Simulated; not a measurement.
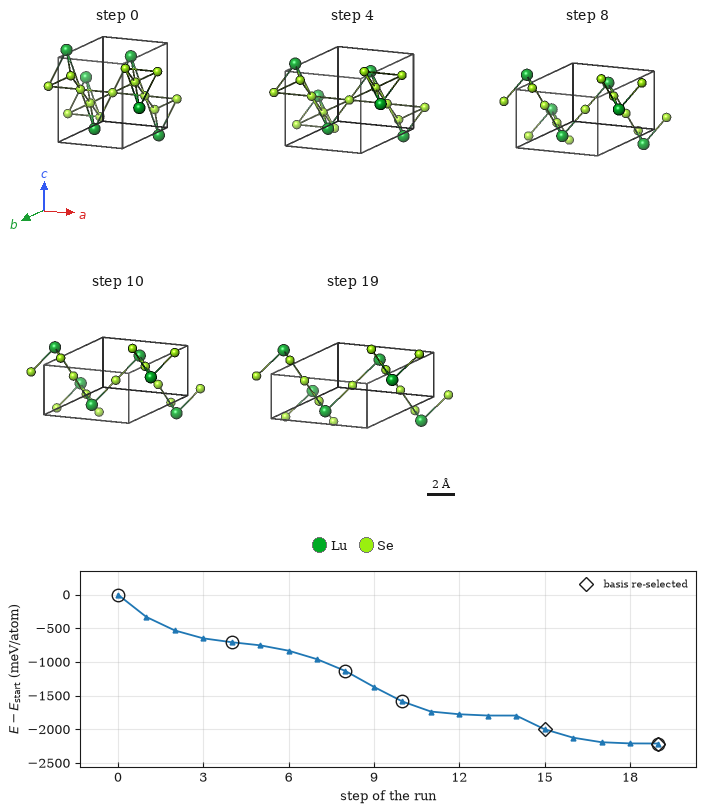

Frames of a relaxation of a crystal of Lu$_{2}$Se$_{3}$ (a generated structure, set up in P-3m1) (coarse preliminary run), marked on the history of the run. A ball-and-stick model of the cell of the calculation, seen from a free direction.

Theory: DFT PBE, scalar-relativistic, plane waves, PAW. Settings: plane-wave cutoff 420 eV; k-point mesh 6 × 6 × 4; occupations gaussian; smearing width 0.1 eV; no spin polarisation; cell and atoms relaxed; force threshold 0.04 eV/Å; at most 70 steps.

Q: Describe the path.

A: The energy falls by 2211 meV per atom in 17 accepted moves (19 points after the start). The largest force component goes from 1.9 to 0.0051 eV/Å. The pressure goes from 9.74 to 0.31 GPa. At 2 points the geometry stayed and the basis and grid were re-selected for the new cell (energy shift of 204 meV per atom at most each time). The largest moves relative to the cell, 0.36 Å, are those of Lu atoms. Se stays in place. The drawn cell changes as follows: a = b 4.920 → 7.339 Å (+49.2 %), c 7.002 → 3.672 Å (−47.6 %); the volume changes by +16.7 %. Some distances before and after: Lu–Se 4.430 → 2.804 Å, Se–Se 2.460 → 3.670 Å, Lu–Lu 3.163 → 4.237 Å, Lu–Se 3.145 → 2.803 Å. New near contacts form: Lu–Se (4.43 → 2.80 Å). The space group (tolerance 0.01 Å) goes from P-3m1 (No. 164) to P6/mmm (No. 191). Energy changes below include the shifts from bases selected anew. From step 0 to 4: Lu atoms move most (0.33 Å), volume +21.6 %, energy −707 meV per atom. From step 4 to 8: Lu atoms move most (0.27 Å), volume −9.6 %, energy −428 meV per atom. From step 8 to 10: Lu atoms move most (0.10 Å), volume −7.0 %, energy −452 meV per atom. From step 10 to 19: Lu atoms move most (0.26 Å), volume +14.1 %, energy −624 meV per atom.

Limits of the set-up: without a dispersion correction the spacing of layers or molecules that only dispersion holds together is unreliable.

Cost: the PBE cell relaxation behind this (5 atoms in its input) needed 6.2 min (wall time) on one thread of Intel Xeon Platinum 8375C (Ice Lake), with a peak memory of 0.6 GiB. Command: `dft run input.yaml --threads 1 --pin off --max-ram 2560MiB --backend cpu --events-out ev --progress --plain --runs-dir out`. The host was shared, so the time is rough. The program was a development build.
